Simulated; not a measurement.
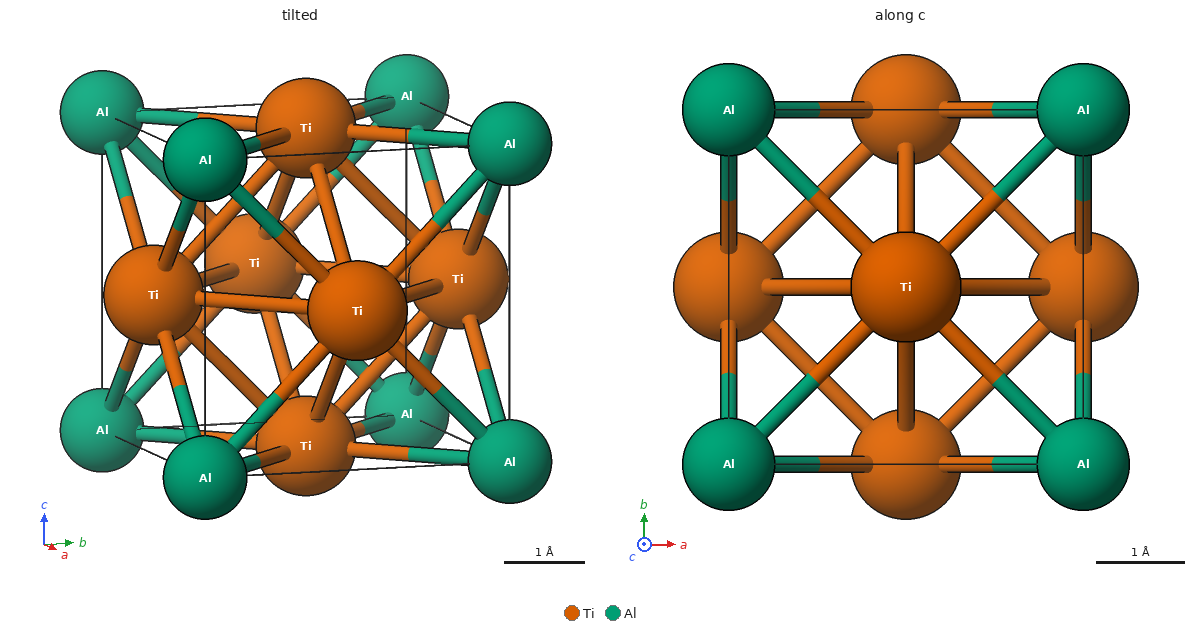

Drawn in the ball-and-stick manner and seen slightly off an axis and along the c axis. The conventional unit cell is drawn as a box.

Ti3Al, Cu₃Au (L1₂) type, space group Pm-3m (No. 221), a = 4.051 Å, b = 4.051 Å, c = 4.051 Å, α = 90.00°, β = 90.00°, γ = 90.00°. Origin of the cell: a random cell made by a generator, so it need not be a real form of the compound. Earlier steps of the study may have refined or changed the cell and positions. It went into a calculation with the program.

This one geometry was computed with an electronic-structure code (DFT, plane waves, PAW) at three levels of theory: r2SCAN, LDA and PBE.

**Which level gives the highest pressure at this volume, and what does that say about its equilibrium volume?**

Highest: PBE (0.0 GPa), which points to the largest equilibrium volume. Lowest, with the smallest volume: LDA (-7.9 GPa). Levels within 0.5 GPa of each other can't be told apart.

**How does the band gap change with the level of theory?**

All levels give a metal.

**Collect the results in a table.**

| level | cutoff (eV) | k-mesh of the run's cell | gap (eV) | pressure (GPa) |
| --- | --- | --- | --- | --- |
| r2SCAN | 500 | 12×12×12 | metal | -0.9 |
| LDA | 420 | 12×12×12 | metal | -7.9 |
| PBE | 420 | 12×12×12 | metal | 0.0 |

Gaps are taken on the k-mesh, the band path or extra points of each run.

Wall times with 4 atoms in the input: LDA single point, 19 s; PBE single point, 21 s; r2SCAN single point, 28 s. They ran on one thread of Intel Xeon Platinum 8559C (Emerald Rapids). Launch command: `dft run input.yaml --threads 1 --pin off --max-ram 2560MiB --backend cpu --events-out ev --progress --plain --runs-dir out`. This isn't a like-for-like benchmark. The hosts were shared with other jobs. The program was a development build.
